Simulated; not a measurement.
**Al₂Cu: geometry relaxation (part 2 of 2)**

The same run, continued: Al₂Cu (P-3m1, 3 atoms in the cell); DFT PBE, scalar-relativistic, plane waves, PAW, no spin polarisation; cutoff 420 eV, 18×18×8 k-mesh, Gaussian smearing of 0.1 eV. The structure was made by a generator, so it may or may not be a known phase.

Geometry of the input (Å; fractional positions):
```
2.8289  0.0000  0.0000
-1.4144  2.4499  0.0000
0.0000  0.0000  6.3501
Al 0.3333  0.6667  0.1843
Al 0.6667  0.3333  0.8157
Cu 0.0000  0.0000  0.5000
```

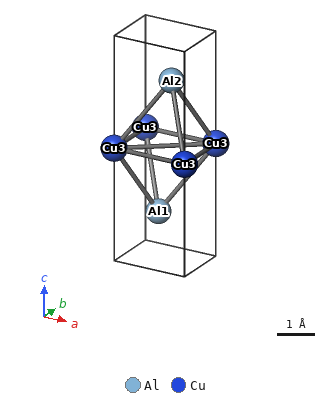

The geometry at step 2 of the log (ball-and-stick view of the cell of the calculation, seen slightly off an axis; atoms are numbered from 1 in the order of the input).

### Log, continued
```
SCF iter   1: F=—  HF=-7700.483227 eV  |F-HF|=—  |Δ(HF+E_count)|=         —  Δρ=1.62e-3  dr2=7.31e-4  ethr=3.00e-6  ⟨swp⟩=2.0  Hψ=26570  notcnv=0
preconditioner: auto → none  [metal: Δε(μ)=0.036 eV  Ē_g=8.167 eV  σ=0.100 eV  W_gap=0.20  n_scr=4 (ndim 8)  ℏωp=23.0 eV  f_vac=0.000  D(μ)=0.78/eV (n_scr^D=2)]
SCF iter   2: F=—  HF=-7700.483141 eV  |F-HF|=—  |Δ(HF+E_count)|=   8.62e-5  Δρ=4.97e-4  dr2=1.40e-4  ethr=2.92e-6  ⟨swp⟩=2.0  Hψ=6348  notcnv=0
SCF iter   3: F=—  HF=-7700.483086 eV  |F-HF|=—  |Δ(HF+E_count)|=   5.46e-5  Δρ=2.87e-4  dr2=2.68e-5  ethr=5.60e-7  ⟨swp⟩=2.1  Hψ=6584  notcnv=0
SCF iter   4: F=—  HF=-7700.483082 eV  |F-HF|=—  |Δ(HF+E_count)|=   4.45e-6  Δρ=1.02e-4  dr2=3.01e-6  ethr=1.07e-7  ⟨swp⟩=1.3  Hψ=4970  notcnv=0
iter 5 did not close the SCF: its close was put off for the readings that it lacked (scf_convergence_deferred on its scf_iter line)
SCF iter   5: F=-7700.483081 eV  HF=-7700.483081 eV  |F-HF|=9.73e-9  |Δ(HF+E_count)|=   2.61e-7  Δρ=1.50e-5  dr2=5.68e-8  ethr=1.21e-8  ⟨swp⟩=1.9  Hψ=5639  notcnv=0
SCF iter   6: F=-7700.483081 eV  HF=-7700.483081 eV  |F-HF|=1.39e-10  |Δ(HF+E_count)|=   1.55e-8  Δρ=1.78e-6  dr2=7.63e-10  ethr=2.27e-10  ⟨swp⟩=5.6  Hψ=25959  notcnv=0
SCF 4 converged in 6 iterations: F = -7700.483081 eV  dr2 = 7.63e-10
relax step   4: F+E_penalty+E_count = -7700.48308143 eV  Δ(F+E_penalty+E_count) = -6.650e-4 eV  max|allowed force component| = 1.139e-2 eV/Å  Δτ_max = 0.0049 Å  P = +0.158 GPa  Ω = 44.249 Å³  energy of the carried Pulay correction = -1.146e-4 eV  (6 SCF iters, dr2 threshold 3.00e-7 eV, accepted)
Crystal: 3 atoms, lattice volume = 44.311 Å³
iter 1 solved again at ethr=4.71e-7 eV; its pass at ethr=3.10e-3 eV (dr2=1.18e-4 eV) is discarded
SCF iter   1: F=—  HF=-7700.483122 eV  |F-HF|=—  |Δ(HF+E_count)|=         —  Δρ=5.74e-4  dr2=1.20e-4  ethr=4.71e-7  ⟨swp⟩=1.6  Hψ=23580  notcnv=0
preconditioner: auto → none  [metal: Δε(μ)=0.035 eV  Ē_g=8.168 eV  σ=0.100 eV  W_gap=0.19  n_scr=4 (ndim 8)  ℏωp=23.0 eV  f_vac=0.000  D(μ)=0.79/eV (n_scr^D=2)]
SCF iter   2: F=—  HF=-7700.483110 eV  |F-HF|=—  |Δ(HF+E_count)|=   1.13e-5  Δρ=7.51e-5  dr2=3.68e-6  ethr=4.71e-7  ⟨swp⟩=2.1  Hψ=5871  notcnv=0
SCF iter   3: F=—  HF=-7700.483094 eV  |F-HF|=—  |Δ(HF+E_count)|=   1.66e-5  Δρ=7.25e-5  dr2=2.26e-6  ethr=1.47e-8  ⟨swp⟩=2.2  Hψ=7605  notcnv=0
SCF iter   4: F=—  HF=-7700.483093 eV  |F-HF|=—  |Δ(HF+E_count)|=   5.45e-7  Δρ=1.60e-5  dr2=1.02e-7  ethr=9.05e-9  ⟨swp⟩=2.2  Hψ=6150  notcnv=0
iter 5 did not close the SCF: its close was put off for the readings that it lacked (scf_convergence_deferred on its scf_iter line)
SCF iter   5: F=-7700.483093 eV  HF=-7700.483093 eV  |F-HF|=8.13e-10  |Δ(HF+E_count)|=   1.89e-8  Δρ=4.10e-6  dr2=3.37e-9  ethr=4.09e-10  ⟨swp⟩=2.4  Hψ=6317  notcnv=0
SCF iter   6: F=-7700.483093 eV  HF=-7700.483093 eV  |F-HF|=1.82e-12  |Δ(HF+E_count)|=   1.97e-9  Δρ=6.76e-7  dr2=1.53e-10  ethr=1.35e-11  ⟨swp⟩=5.0  Hψ=24784  notcnv=0
SCF 5 converged in 6 iterations: F = -7700.483093 eV  dr2 = 1.53e-10
relax step   5: F+E_penalty+E_count = -7700.48309314 eV  Δ(F+E_penalty+E_count) = -1.171e-5 eV  max|allowed force component| = 1.065e-3 eV/Å  Δτ_max = 0.0008 Å  P = -0.002 GPa  Ω = 44.311 Å³  energy of the carried Pulay correction = -1.443e-4 eV  (6 SCF iters, dr2 threshold 9.22e-8 eV, accepted)
Initial wavefunctions: pseudopotential atomic-orbital guess (no wavefunctions were taken with the density)
iter 1 solved again at ethr=5.94e-8 eV; its pass at ethr=3.10e-3 eV (dr2=1.49e-5 eV) is discarded
SCF iter   1: F=—  HF=-7700.483217 eV  |F-HF|=—  |Δ(HF+E_count)|=         —  Δρ=3.32e-4  dr2=1.06e-6  ethr=5.94e-8  ⟨swp⟩=3.0  Hψ=34440  notcnv=0
preconditioner: auto → none  [metal: Δε(μ)=0.035 eV  Ē_g=8.163 eV  σ=0.100 eV  W_gap=0.20  n_scr=4 (ndim 8)  ℏωp=23.0 eV  f_vac=0.000  D(μ)=0.79/eV (n_scr^D=2)]
SCF iter   2: F=—  HF=-7700.483308 eV  |F-HF|=—  |Δ(HF+E_count)|=   9.12e-5  Δρ=1.66e-4  dr2=2.81e-7  ethr=4.24e-9  ⟨swp⟩=1.2  Hψ=4651  notcnv=0
SCF iter   3: F=—  HF=-7700.483341 eV  |F-HF|=—  |Δ(HF+E_count)|=   3.27e-5  Δρ=1.86e-5  dr2=1.91e-7  ethr=1.13e-9  ⟨swp⟩=2.0  Hψ=6344  notcnv=0
SCF iter   4: F=—  HF=-7700.483341 eV  |F-HF|=—  |Δ(HF+E_count)|=   2.68e-8  Δρ=1.63e-6  dr2=8.40e-10  ethr=7.66e-10  ⟨swp⟩=2.0  Hψ=6267  notcnv=0
SCF iter   5: F=—  HF=-7700.483341 eV  |F-HF|=—  |Δ(HF+E_count)|=  4.40e-10  Δρ=5.74e-7  dr2=5.05e-11  ethr=3.36e-12  ⟨swp⟩=2.3  Hψ=6666  notcnv=0
SCF iter   6: F=-7700.483341 eV  HF=-7700.483341 eV  |F-HF|=5.46e-12  |Δ(HF+E_count)|=  1.72e-10  Δρ=1.39e-7  dr2=7.11e-12  ethr=1.00e-12  ⟨swp⟩=5.1  Hψ=18079  notcnv=0
SCF 6 converged in 6 iterations: F = -7700.483341 eV  dr2 = 7.11e-12
relax step   6: F+E_penalty+E_count = -7700.48334105 eV  Δ(F+E_penalty+E_count) = -2.479e-4 eV  max|allowed force component| = 1.016e-3 eV/Å  Δτ_max = 0.0000 Å  P = +0.004 GPa  Ω = 44.311 Å³  stress off target by 2.51e-2 GPa  SCF on the basis re-selected at this cell (its energy is not comparable with the rows above)  (6 SCF iters)
basis re-selected at this cell: Δ(F+E_penalty+E_count) = -2.479e-4 eV, ΔP = +0.007 GPa vs the last step (what re-selecting the basis moved, of the pressure what is left beyond the Pulay correction that the steps carried, after the strain that the cell walked since its last selection, with what the two solves' SCF thresholds leave and, on support functions, any second-order correction that the steps lacked; it is no measure of the basis error at this ecutwfc). This SCF's stress stands 2.51e-2 GPa from its target on what of the cell is left free (relax.cell.stress_tol is 5.00e-2 GPa) and its largest allowed force component is 1.02e-3 eV/Å (relax.f_tol is 1.00e-2 eV/Å): within both
SCF converged after 6 iterations
Free energy (F): -7700.483341 eV
Harris-Foulkes:  -7700.483341 eV  (|F-HF|=5.46e-12)
Internal energy: -7700.479396 eV  (E = F + TS)
E sigma→0 (E₀):  -7700.481368 eV
Entropy (-TS):   -0.003945 eV (-1.315 meV/atom)
Fermi energy:    10.528309 eV
--- Per-component energies (eV) ---
  E_band       = -456.325976
  E_kinetic    = 345.856005
  E_local      = -6766.990355  (includes V_loc(G=0)·N_el)
  E_nonlocal   = 408.743906
  E_hartree    = 3093.624605
  E_xc         = -169.431847
  E_vxc        = -174.021316  (∫ρ·V_xc dr)
  E_paw        = -2596.479990  (= ΣΔE_a)
  E_vpaw       = -457.163956  (= ΣTr[D̂ρ^β])
  E_aug_tail   = 0.000240  (compensation charges beyond the density's cutoff)
  E_ewald      = -2015.801960
  E_smearing   = -0.003945  (= −TS)
  E_closure    = -0.000000  (closes the sum)
  Σ components = -7700.483341   (vs F -7700.483341, Δ=0.00e0)
--- Forces (eV/Å), atoms counted from 1 ---
  atom   1  Al     0.00000000    -0.00000000    -0.00101643
  atom   2  Al     0.00000000     0.00000000     0.00101643
  atom   3  Cu     0.00000000    -0.00000000     0.00000000
  max |Σ_I F_I| component: 9.25e-18 eV/Å
--- Stress (GPa, compression-positive) ---
        0.019120       0.000000      -0.000000
        0.000000       0.019120      -0.000000
       -0.000000      -0.000000      -0.025072
  P = ⅓ Tr σ = 0.0044 GPa (0.044 kbar)
--- Band table (eV; the first three rows and the last of 266) ---
  k-point 0: bands = ["-102.8394", "-60.3127", "-60.1386", "-60.1386", "-0.4477", "3.0579", "3.7894", "6.6491", "7.0190", "7.0190", "7.2903", "7.2903", "14.1846", "15.9611", "21.4462", "21.4462", "21.6483"]
  k-point 1: bands = ["-102.8393", "-60.3127", "-60.1386", "-60.1386", "-0.3907", "2.5123", "4.3966", "6.6814", "7.0190", "7.0190", "7.2903", "7.2903", "13.2131", "17.0118", "21.5048", "21.5048", "21.6542"]
  k-point 2: bands = ["-102.8393", "-60.3126", "-60.1386", "-60.1386", "-0.2238", "1.8091", "5.2255", "6.8236", "7.0190", "7.0190", "7.2901", "7.2901", "11.8031", "18.6529", "21.6488", "21.6488", "21.6956"]
  k-point 265: bands = ["-102.8376", "-60.3102", "-60.1526", "-60.1526", "6.0995", "6.0995", "6.4604", "6.5273", "6.5273", "7.8553", "8.5622", "8.5622", "9.8435", "10.1625", "10.1625", "15.4420", "15.9237"]
--- Relaxed structure (5 steps of the walk, 5 accepted, 1 SCFs on fresh bases) ---
  F+E_penalty+E_count = -7700.48334105 eV   max|allowed force component| = 1.016e-3 eV/Å   (the final SCF, on the basis selected at the relaxed cell)
  cell:  # Å, volume = 44.3113 Å³
    - [2.866497576590157, -2.925160995674933e-11, -6.357735046394926e-19]
    - [-1.4332487882697453, 2.4824597212282304, 1.271547009290207e-18]
    - [-1.4271573425012208e-18, 2.471909027694422e-18, 6.227022584978041]
  atoms:
    - { symbol: Al, position: [0.33333333333333337, 0.6666666666666667, 0.18401401512524987] }
    - { symbol: Al, position: [0.6666666666666666, 0.33333333333333337, 0.8159859848747504] }
    - { symbol: Cu, position: [-1.0194053082941267e-34, 9.62964972193618e-35, 0.5] }
```

### Trajectory as extended XYZ (Å, eV, eV/Å), 6 frames, from step=1 to step=6
```
3
Lattice="2.8289 0.0000 0.0000 -1.4144 2.4499 0.0000 0.0000 0.0000 6.3501" Properties=species:S:1:pos:R:3:forces:R:3 step=1 energy=-7700.47666 pressure_GPa=0.31
Al    0.0000    1.6332    1.1703    0.0000   0.0000  -0.0697
Al    1.4144    0.8166    5.1798    0.0000   0.0000   0.0697
Cu    0.0000    0.0000    3.1750    0.0000   0.0000   0.0000
3
Lattice="2.8457 0.0000 0.0000 -1.4228 2.4644 0.0000 0.0000 0.0000 6.2901" Properties=species:S:1:pos:R:3:forces:R:3 step=2 energy=-7700.48093 pressure_GPa=0.12
Al    0.0000    1.6430    1.1481    0.0000   0.0000   0.0841
Al    1.4228    0.8215    5.1420    0.0000   0.0000  -0.0841
Cu    0.0000    0.0000    3.1451    0.0000   0.0000   0.0000
3
Lattice="2.8584 0.0000 0.0000 -1.4292 2.4755 0.0000 0.0000 0.0000 6.2670" Properties=species:S:1:pos:R:3:forces:R:3 step=3 energy=-7700.48242 pressure_GPa=-0.25
Al    0.0000    1.6503    1.1491    0.0000   0.0000   0.0398
Al    1.4292    0.8252    5.1179    0.0000   0.0000  -0.0398
Cu    0.0000    0.0000    3.1335    0.0000   0.0000   0.0000
3
Lattice="2.8657 0.0000 0.0000 -1.4329 2.4818 0.0000 0.0000 0.0000 6.2216" Properties=species:S:1:pos:R:3:forces:R:3 step=4 energy=-7700.48308 pressure_GPa=0.16
Al    0.0000    1.6545    1.1456    0.0000   0.0000  -0.0114
Al    1.4329    0.8273    5.0760    0.0000   0.0000   0.0114
Cu    0.0000    0.0000    3.1108    0.0000   0.0000   0.0000
3
Lattice="2.8665 0.0000 0.0000 -1.4332 2.4825 0.0000 0.0000 0.0000 6.2270" Properties=species:S:1:pos:R:3:forces:R:3 step=5 energy=-7700.48309 pressure_GPa=-0.00
Al    0.0000    1.6550    1.1459    0.0000   0.0000  -0.0011
Al    1.4332    0.8275    5.0812    0.0000   0.0000   0.0011
Cu    0.0000    0.0000    3.1135    0.0000   0.0000   0.0000
3
Lattice="2.8665 0.0000 0.0000 -1.4332 2.4825 0.0000 0.0000 0.0000 6.2270" Properties=species:S:1:pos:R:3:forces:R:3 step=6 energy=-7700.48334 pressure_GPa=0.00
Al    0.0000    1.6550    1.1459    0.0000   0.0000  -0.0010
Al    1.4332    0.8275    5.0812    0.0000   0.0000   0.0010
Cu    0.0000    0.0000    3.1135    0.0000   0.0000   0.0000
```

### Summary

- outcome: converged
- space group (tolerance 0.01 Å): P-3m1 (164)
- electrons treated: 25
- free energy: −7700.4833 eV
- Fermi energy: 10.528 eV
- gap on the k-point mesh: none (metallic)
- pressure: 0.00 GPa
- final volume: 44.31 Å³
- largest force (length of the vector) at the end: 0.001 eV/Å
- final cell: a = 2.866 Å, b = 2.866 Å, c = 6.227 Å, α = 90.00°, β = 90.00°, γ = 120.00°
- hardware: 1 thread of Intel Xeon (Sapphire Rapids), 32 GiB of memory available, shared host
- wall time: 43 s
- peak memory: 0.54 GiB
